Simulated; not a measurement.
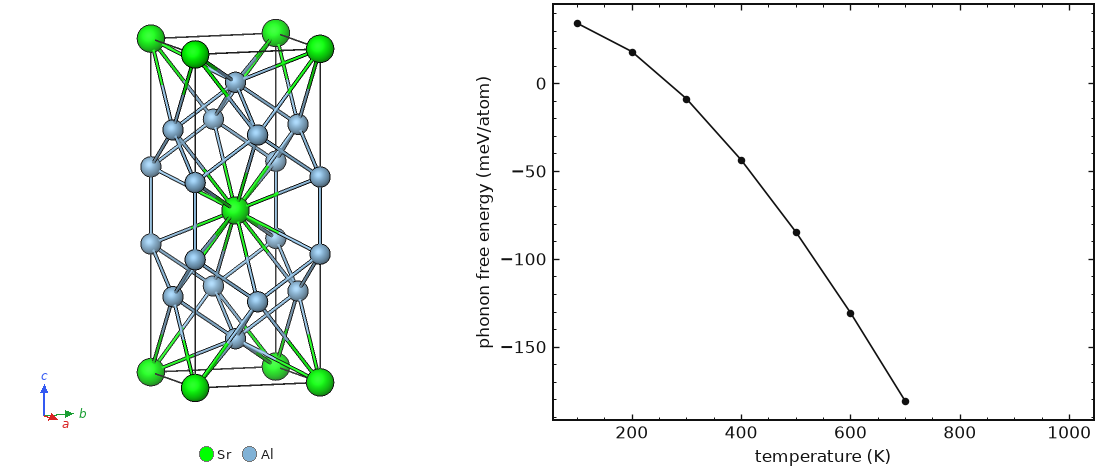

Plotted: phonon free energy against temperature for SrAl₄, space group I4/mmm (No. 139) (cell built by us, not taken from a database). The conventional cell is drawn beside the plot.

Cell as given: a = 6.405 Å, b = 6.405 Å, c = 6.405 Å, α = 139.72°, β = 139.72°, γ = 58.28°; 5 atoms.

Computed with an electronic-structure code: plane-wave density functional theory, PAW datasets, Gaussian smearing 0.15 eV: harmonic lattice thermodynamics at fixed volume from displacements in the supercell given. Level: PBEsol, no spin polarisation.

PAW set soft_2; wave cutoff 420 eV; k mesh of unit cell 12×12×12; supercell (2, 2, 2).

The points at temperature 800 K, 900 K and 1000 K are left out of the plot. What values does the calculation give there?

| temperature (K) | phonon free energy (meV/atom) |
| --- | --- |
| 800 | −235 |
| 900 | −292 |
| 1000 | −352 |

Limits of the calculation: a metal or a gap under 0.1 eV, low and unstable modes depend on mesh and smearing.

Cost: the PBEsol phonon run behind this took 18 min (wall time) on 4 threads of Arm Neoverse V2, with a peak memory of 6.3 GiB. The host was shared, so the time is rough. The program was a development build.
